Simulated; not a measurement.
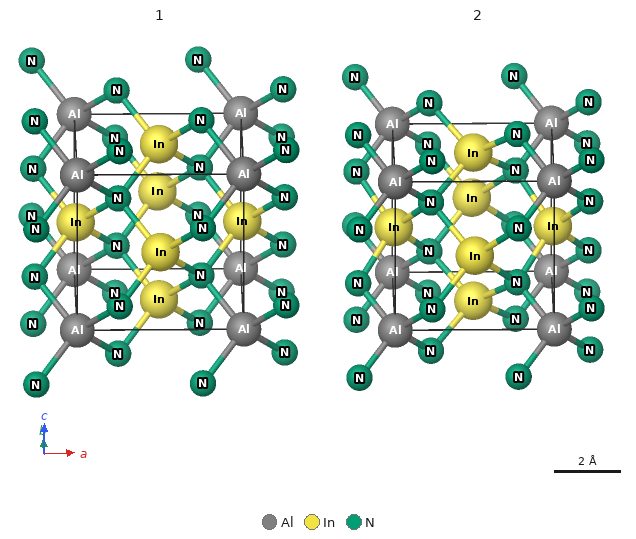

Two geometries of solid AlIn3N4 (a generated structure, set up in P-43m) (coarse preliminary run), drawn at one scale. One is the start of a relaxation, the other its converged end. Style: ball-and-stick. Shown: the cell of the calculation, from a free direction.

The calculation used DFT PBE, scalar-relativistic, plane waves, PAW. Set-up: plane-wave cutoff 420 eV; k-point mesh 4 × 4 × 4; occupations gaussian; smearing width 0.1 eV; no spin polarisation; cell and atoms relaxed; force threshold 0.04 eV/Å; at most 70 steps.

**Which of the two is the end point?**

Structure 2 is the relaxed one. The largest moves relative to the cell, 0.18 Å, are those of N atoms. In and Al stay in place. The volume changes by −12.9 %, with a = b = c 5.108 → 4.878 Å (−4.5 %). Near-neighbour distances that change, for instance: Al–N 2.212 → 1.934 Å, In–N 2.212 → 2.178 Å. Among the angles between lasting bonds that change: N–In–N 109.5° → 118.3°, In–N–In 109.5° → 104.7°, Al–N–In 109.5° → 113.9°. The space group stays P-43m (No. 215). After 4 accepted moves (6 points after the start) the energy has fallen by 198 meV per atom. Largest force component: 1.1 eV/Å at the start, 0.003 eV/Å at the end. The pressure goes from −11.65 to 0.00 GPa. At 2 points the geometry stayed and the basis and grid were re-selected for the new cell (energy shift of 2.7 meV per atom at most each time).

The PBE cell relaxation behind this (8 atoms in its input) took 14 s of wall time on one thread of AMD EPYC 9R45 (Zen 5), with a peak memory of 0.4 GiB. Launch command: `dft run input.yaml --threads 1 --pin off --max-ram 2560MiB --backend cpu --events-out ev --progress --plain --runs-dir out`. The host was shared, and the program was a development build.
